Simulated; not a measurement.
## Geometry relaxation, with input and output: TaC

- system: TaC (Fm-3m, 2 atoms in the cell)
- method: DFT, PBE, all-electron LAPW, scalar-relativistic, no spin polarisation

It belongs to a series of runs on one base structure; here: rocksalt relaxed under pressure, LAPW. Figures and captions count atoms from 1; the log counts them from 0 in places.

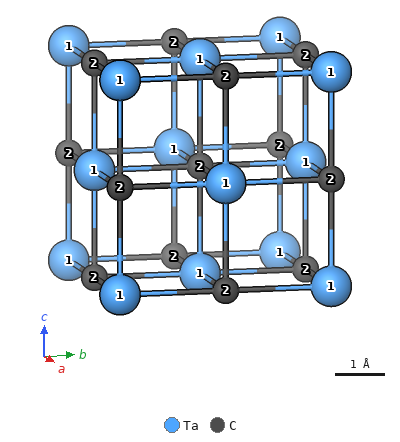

Fig. 1: The structure as given in the input (ball-and-stick view of the cell 4 times as large as that of the calculation, set on its symmetry axes, seen slightly off an axis; atoms are numbered from 1 in the order of the input).

**Summary**

| quantity | value |
| --- | --- |
| outcome | converged |
| space group (tolerance 0.01 Å) | Fm-3m (225) |
| electrons in bands (core shells apart) | 49 |
| free energy | −425607.1547 eV |
| Fermi energy | 24.745 eV |
| pressure | 0.08 GPa |
| final volume | 22.41 Å³ |
| largest force (length of the vector) at the end | under 0.001 eV/Å |
| final cell | a = 3.165 Å, b = 3.165 Å, c = 3.165 Å, α = 60.00°, β = 60.00°, γ = 60.00° |
| hardware | 1 thread of Intel Xeon (Granite Rapids), 64 GiB of memory available, shared host |
| wall time | 26 s |
| peak memory | 0.56 GiB |

**Remarks**

Spin–orbit coupling is left out, which matters for Ta.

**The input**
```yaml
crystal:
  lattice:
    - [0.0, 2.2377176841, 2.2377176841]
    - [2.2377176841, 0.0, 2.2377176841]
    - [2.2377176841, 2.2377176841, 0.0]
  atoms:
    - { symbol: Ta, position: [0.0, 0.0, 0.0] }
    - { symbol: C, position: [0.5, 0.5, 0.5] }
kpoints:
  mp_grid: { grid: [15, 15, 15] }
scf:
  occupations: { method: fermi_dirac, width: 0.05 }
hamiltonian:
  xc: pbe
  pseudopotentials: { kind: all_electron, lapw: { basis_error: 0.0005 } }
output:
  forces: true
  stress: true
  eigenvalues: true
relax:
  f_tol: 0.005
  max_steps: 12
  cell: { p_target: 0.1, stress_tol: 0.03 }
```

Command:
```bash
dft run input.yaml --threads 1 --pin off --max-ram 3584MiB --backend cpu --events-out ev --progress --plain --runs-dir out
```

**What the program printed**
```
The last accepted step is kept in [file] (removed where the run ends without a failure and the disk answers)
LAPW: plane waves up to 9.946 Å⁻¹, error target 5.0e-4 eV per atom; small_component_spin mean_spin; C in spheres of 0.889 Å, 6 of its electrons in bands, Dirac shells []; Ta in spheres of 1.281 Å, 43 of its electrons in bands, Dirac shells [] (how accurate: hamiltonian.pseudopotentials.lapw.basis_error, Limitations)
Engine: dft, x86_64-unknown-linux-gnu
Pseudopotentials: kind: all_electron
Pseudopotential: Ta, LAPW, valence charge 43, lapw/all_electron/scalar/gaussian/Ta, Koelling and Harmon's equation, gaussian nucleus
Pseudopotential: C, LAPW, valence charge 6, lapw/all_electron/scalar/gaussian/C, Koelling and Harmon's equation, gaussian nucleus
Functional definition: PBE
  parameter kappa = 0.804
  parameter beta = 0.06672455060314922
  exchange = pbe_x(kappa = kappa, mu = beta*pi^2/3)
  correlation = pbe_c(beta = beta)
Crystal: 2 atoms, lattice volume = 22.410 Å³
Basis set: ecut = 376.88711328008856 eV, 339 PW (Γ), exchange–correlation at level 2
Bands: 30, of which v1, the nominal top of the filled ones, is band 25 counted from 1 (24 counted from 0)
Symmetry: 48 space group operations
Space group: Fm-3m (ITA 225), of the structure as read, at distance tolerance 2.8e-5 Å
k-points: 120 of 3375
Non-local potential: Ta, projectors of the file, none
Non-local potential: C, projectors of the file, none
Initial density: superposition of atomic densities (chi_scale 0.1, normalization cell, long waves kept (reshape's long-wave potential 0.00 eV rms))
Initial wavefunctions: plane waves of lowest kinetic energy (no species holds an atomic orbital)
Functional: x = pbe(κ = 0.804, μ = 0.2195149727645171), c = pbe(β = 0.06672455060314922)
iter 1 solved again at ethr=1.19e-2 eV; its pass at ethr=1.00e-1 eV (dr2=5.85e0 eV) is discarded
SCF iter   1: F=—  HF=-425609.216740 eV  |F-HF|=—  |Δ(HF+E_count)|=         —  Δρ=1.40e-1  dr2=5.85e0  ethr=1.19e-2  ⟨swp⟩=2.0  Hψ=22201  notcnv=0
preconditioner: auto → Kerker (q_TF=auto, 3.108 Å⁻¹)  [metal: Δε(μ)=0.047 eV  Ē_g=23.253 eV  σ=0.050 eV  W_gap=0.23  n_scr=14 (ndim 8)  ℏωp=42.2 eV  f_vac=0.000  D(μ)=0.41/eV (n_scr^D=0)]
iter 2 solved again at ethr=7.81e-4 eV; its pass at ethr=1.19e-2 eV (dr2=3.83e-1 eV) is discarded
SCF iter   2: F=—  HF=-425607.208983 eV  |F-HF|=—  |Δ(HF+E_count)|=    2.01e0  Δρ=3.65e-2  dr2=3.82e-1  ethr=7.81e-4  ⟨swp⟩=2.0  Hψ=18212  notcnv=0
SCF iter   3: F=—  HF=-425607.183309 eV  |F-HF|=—  |Δ(HF+E_count)|=         —  Δρ=2.89e-2  dr2=2.55e-1  ethr=7.81e-4  ⟨swp⟩=2.0  Hψ=9631  notcnv=0
the basis was enlarged: its passes take 216.8 KiB over the memory plan, 1 of 1 planned eigensolver slots
SCF iter   4: F=—  HF=-425607.175560 eV  |F-HF|=—  |Δ(HF+E_count)|=   7.75e-3  Δρ=1.03e-2  dr2=2.82e-2  ethr=5.21e-4  ⟨swp⟩=2.0  Hψ=10293  notcnv=0
SCF iter   5: F=—  HF=-425607.154203 eV  |F-HF|=—  |Δ(HF+E_count)|=   2.14e-2  Δρ=3.02e-3  dr2=1.34e-3  ethr=5.76e-5  ⟨swp⟩=2.1  Hψ=10675  notcnv=0
SCF iter   6: F=—  HF=-425607.154667 eV  |F-HF|=—  |Δ(HF+E_count)|=   4.64e-4  Δρ=1.03e-3  dr2=2.68e-4  ethr=2.74e-6  ⟨swp⟩=2.0  Hψ=10338  notcnv=0
SCF iter   7: F=—  HF=-425607.154653 eV  |F-HF|=—  |Δ(HF+E_count)|=   1.34e-5  Δρ=2.67e-4  dr2=1.77e-5  ethr=5.47e-7  ⟨swp⟩=2.0  Hψ=10339  notcnv=0
SCF iter   8: F=—  HF=-425607.154653 eV  |F-HF|=—  |Δ(HF+E_count)|=   9.36e-7  Δρ=7.00e-5  dr2=9.45e-7  ethr=3.61e-8  ⟨swp⟩=2.0  Hψ=10341  notcnv=0
SCF iter   9: F=-425607.154653 eV  HF=-425607.154653 eV  |F-HF|=6.61e-8  |Δ(HF+E_count)|=   1.17e-7  Δρ=1.88e-5  dr2=7.54e-8  ethr=1.93e-9  ⟨swp⟩=2.6  Hψ=10442  notcnv=0
SCF 1 converged in 9 iterations: F = -425607.154653 eV  dr2 = 7.54e-8
relax step   1: F+E_penalty+E_count = -425607.15465260 eV  Δ(F+E_penalty+E_count) = +0.000e0 eV  max|allowed force component| = 9.861e-31 eV/Å  Δτ_max = 0.0000 Å  P = +0.088 GPa  Ω = 22.410 Å³  (9 SCF iters, accepted)
Initial density: handed on by an earlier stage of this run
Initial wavefunctions: those handed on with the density
iter 1 solved again at ethr=1.53e-10 eV; its pass at ethr=1.00e-1 eV (dr2=7.48e-8 eV) is discarded
SCF iter   1: F=—  HF=-425607.154653 eV  |F-HF|=—  |Δ(HF+E_count)|=         —  Δρ=1.81e-5  dr2=7.47e-8  ethr=1.53e-10  ⟨swp⟩=3.5  Hψ=17361  notcnv=0
preconditioner: auto → Kerker (q_TF=auto, 3.108 Å⁻¹)  [metal: Δε(μ)=0.020 eV  Ē_g=24.257 eV  σ=0.050 eV  W_gap=0.10  n_scr=14 (ndim 8)  ℏωp=42.2 eV  f_vac=0.000  D(μ)=1.03/eV (n_scr^D=14)]
SCF iter   2: F=-425607.154653 eV  HF=-425607.154653 eV  |F-HF|=6.40e-10  |Δ(HF+E_count)|=   1.70e-8  Δρ=1.11e-5  dr2=2.13e-8  ethr=1.52e-10  ⟨swp⟩=3.0  Hψ=10762  notcnv=0
SCF 2 converged in 2 iterations: F = -425607.154653 eV  dr2 = 2.13e-8
relax step   2: F+E_penalty+E_count = -425607.15465265 eV  Δ(F+E_penalty+E_count) = -5.437e-8 eV  max|allowed force component| = 1.150e-30 eV/Å  Δτ_max = 0.0000 Å  P = +0.085 GPa  Ω = 22.410 Å³  stress off target by 1.54e-2 GPa  SCF on the basis re-selected at this cell (its energy is not comparable with the rows above)  (2 SCF iters)
```

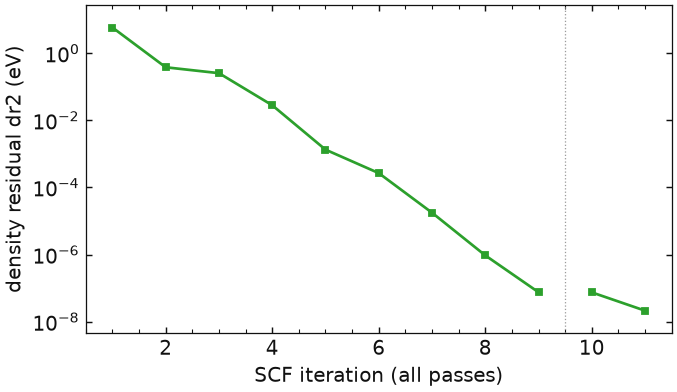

Fig. 2: Convergence of the self-consistent field: density residual dr2 against the SCF iteration. The dotted lines part the SCF passes of the relaxation: geometry steps, rejected trials and re-solves on a re-selected basis. The passes take 9 and 2 iterations.

```
basis re-selected at this cell: Δ(F+E_penalty+E_count) = -5.437e-8 eV, ΔP = -0.003 GPa vs the last step (what re-selecting the basis moved, after the strain that the cell walked since its last selection, with what the two solves' SCF thresholds leave and, on support functions, any second-order correction that the steps lacked; it is no measure of the basis error at this ecutwfc). This SCF's stress stands 1.54e-2 GPa from its target on what of the cell is left free (relax.cell.stress_tol is 3.00e-2 GPa) and its largest allowed force component is 1.15e-30 eV/Å (relax.f_tol is 5.00e-3 eV/Å): within both
SCF converged after 2 iterations
Free energy (F): -425607.154653 eV
Harris-Foulkes:  -425607.154653 eV  (|F-HF|=6.40e-10)
Internal energy: -425607.146712 eV  (E = F + TS)
E sigma→0 (E₀):  -425607.150682 eV
Entropy (-TS):   -0.007941 eV (-3.970 meV/atom)
Fermi energy:    24.744574 eV
--- Per-component energies (eV) ---
  E_band       = -4563.955092
  E_kinetic    = 474968.851870
  E_xc         = -8771.473316
  E_electrostatic = -891804.525265  (all electrons and nuclei)
  E_smearing   = -0.007941  (= −TS)
  E_closure    = 0.000000  (closes the sum)
  E_atoms      = -425587.002380  (free atoms, spherical and without spin; not in F)
  Σ components = -425607.154653   (vs F -425607.154653, Δ=0.00e0)
  Basis errors (estimates in eV, not in F): energy 1.9e-4 per atom: plane waves 1.7e-4 (9.7e-5 summed), levels above the bands 1.0e-88, relativity 2.4e-8, radial functions 1.9e-5, core shells 4.1e-7; eigenvalues (radial functions only) 6.7e-7; not estimated: angular momenta, meshes, grids; target (lapw.basis_error) 5.0e-4; muffin-tin radii C 0.889 Å, Ta 1.281 Å
--- Forces (eV/Å), atoms counted from 1 ---
  atom   1  Ta     0.00000000    -0.00000000    -0.00000000
  atom   2  C      0.00000000    -0.00000000     0.00000000
  max |Σ_I F_I| component: 4.01e-30 eV/Å
--- Stress (GPa, compression-positive) ---
        0.084567      -0.000000       0.000000
       -0.000000       0.084567       0.000000
        0.000000       0.000000       0.084567
  P = ⅓ Tr σ = 0.0846 GPa (0.846 kbar)
--- Band table (eV; the first three rows and the last of 120) ---
  k-point 0: bands = ["-371.3532", "-371.3532", "-371.3532", "-241.1387", "-192.9096", "-192.9096", "-192.9096", "-192.9054", "-192.9054", "-44.0229", "-10.2961", "-10.2961", "-10.2961", "4.1813", "4.1836", "4.1836", "4.1836", "4.2277", "4.2277", "4.2277", "10.0620", "23.4633", "23.4633", "23.4633", "24.2888", "24.2888", "24.2888", "25.4152", "25.4152", "31.1492"]
  k-point 1: bands = ["-371.3532", "-371.3532", "-371.3532", "-241.1387", "-192.9096", "-192.9096", "-192.9096", "-192.9054", "-192.9054", "-44.0210", "-10.3272", "-10.2992", "-10.2992", "4.1821", "4.1833", "4.1849", "4.1849", "4.2263", "4.2263", "4.2278", "10.1848", "22.8028", "23.1572", "23.1572", "23.9372", "23.9372", "24.6818", "26.3170", "26.3170", "31.3975"]
  k-point 2: bands = ["-371.3532", "-371.3532", "-371.3532", "-241.1387", "-192.9096", "-192.9096", "-192.9096", "-192.9054", "-192.9054", "-44.0157", "-10.4143", "-10.3081", "-10.3081", "4.1810", "4.1858", "4.1884", "4.1884", "4.2223", "4.2223", "4.2280", "10.5429", "21.6940", "22.2218", "22.2218", "24.1659", "24.1659", "25.1083", "27.7422", "27.7422", "32.0313"]
  k-point 119: bands = ["-371.3532", "-371.3532", "-371.3532", "-241.1387", "-192.9096", "-192.9096", "-192.9096", "-192.9054", "-192.9054", "-43.9653", "-10.7355", "-10.7088", "-10.5337", "4.1957", "4.1970", "4.2014", "4.2031", "4.2080", "4.2097", "4.2133", "13.0377", "19.2919", "19.8226", "20.0143", "25.9913", "26.6460", "28.7997", "29.7941", "31.0551", "36.9959"]
--- Relaxed structure (1 steps of the walk, 1 accepted, 1 SCFs on fresh bases) ---
  F+E_penalty+E_count = -425607.15465265 eV   max|allowed force component| = 1.150e-30 eV/Å   (the final SCF, on the basis selected at the relaxed cell)
  cell:  # Å, volume = 22.4102 Å³
    - [0.0, 2.2377176841, 2.2377176841]
    - [2.2377176841, 0.0, 2.2377176841]
    - [2.2377176841, 2.2377176841, 0.0]
  atoms:
    - { symbol: Ta, position: [0.0, 0.0, 0.0] }
    - { symbol: C, position: [0.5, 0.5, 0.5] }
```

**Trajectory as extended XYZ (Å, eV, eV/Å), 2 frames, from step=1 to step=2**
```
2
Lattice="0.0000 2.2377 2.2377 2.2377 0.0000 2.2377 2.2377 2.2377 0.0000" Properties=species:S:1:pos:R:3:forces:R:3 step=1 energy=-425607.15465 pressure_GPa=0.09
Ta    0.0000    0.0000    0.0000    0.0000   0.0000   0.0000
C     2.2377    2.2377    2.2377    0.0000   0.0000   0.0000
2
Lattice="0.0000 2.2377 2.2377 2.2377 0.0000 2.2377 2.2377 2.2377 0.0000" Properties=species:S:1:pos:R:3:forces:R:3 step=2 energy=-425607.15465 pressure_GPa=0.08
Ta    0.0000    0.0000    0.0000    0.0000   0.0000   0.0000
C     2.2377    2.2377    2.2377    0.0000   0.0000   0.0000
```
